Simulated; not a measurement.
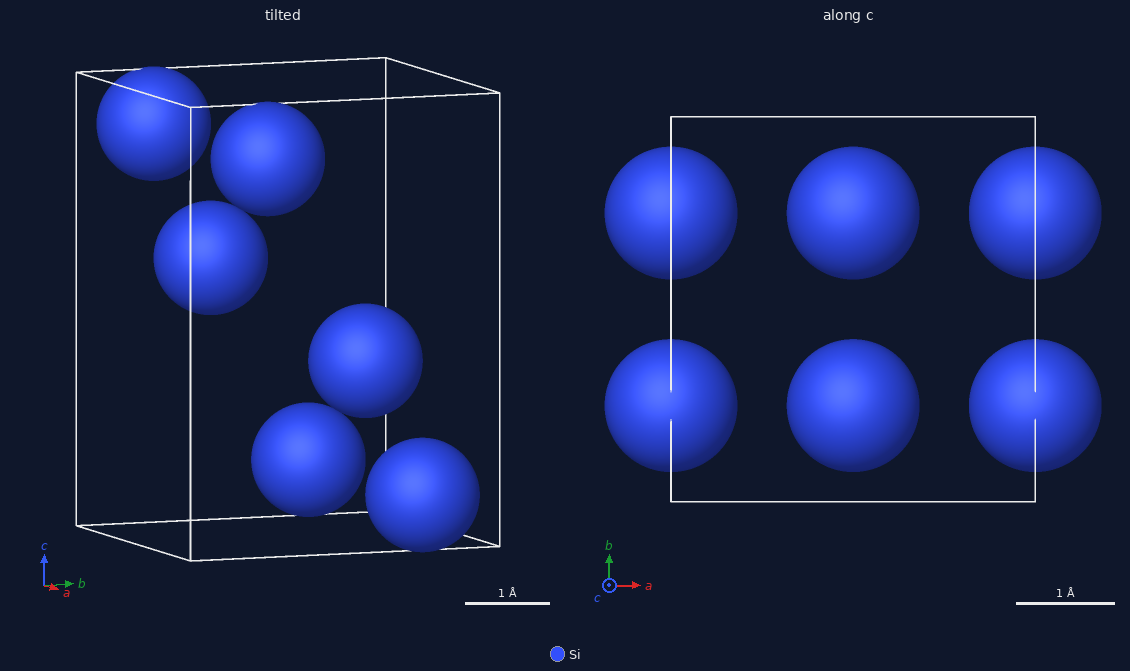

We look at a spheres-only model of the crystal slightly off an axis and along the c axis. The lines enclose the conventional unit cell; boundary atoms appear with their images.

Si, space group Imma (No. 74), a = 3.742 Å, b = 3.957 Å, c = 5.444 Å, α = 90.00°, β = 90.00°, γ = 90.00°. The model was built from a structure type filled with this element by a generator (whether the element takes this form wasn't checked). The cell was then strained or its atoms displaced on purpose. A calculation with the program used it as input.

This one geometry was computed with an electronic-structure code (DFT, plane waves, PAW) at three levels of theory: HSE06, r2SCAN and PBE. It was relaxed with r2SCAN and then strained.

**Which level gives the highest pressure at this volume, and what does that say about its equilibrium volume?**

Highest: PBE (1.4 GPa), which points to the largest equilibrium volume. Lowest, with the smallest volume: HSE06 (-0.1 GPa) and r2SCAN (0.1 GPa). Levels within 0.5 GPa of each other can't be told apart.

**How does the band gap change with the level of theory?**

PBE: a gap of 0.06 eV, indirect; r2SCAN: a gap of 0.22 eV, indirect; HSE06: a gap of 0.60 eV, indirect.

**Collect the results in a table.**

| level | cutoff (eV) | k-mesh of the run's cell | gap (eV) | pressure (GPa) |
| --- | --- | --- | --- | --- |
| HSE06 | 420 | 6×6×6 | 0.60 | -0.1 |
| r2SCAN | 500 | 8×8×8 | 0.22 | 0.1 |
| PBE | 420 | 8×8×8 | 0.06 | 1.4 |

Gaps are taken on the k-mesh, the band path or extra points of each run.

Wall-clock times with 2 atoms in the input: PBE single point, 0.81 s; r2SCAN single point, 1.8 s; HSE06 single point, 26 s. They ran on 4 threads (processor not recorded). Each time covers all that its run computed. The program was a development build.
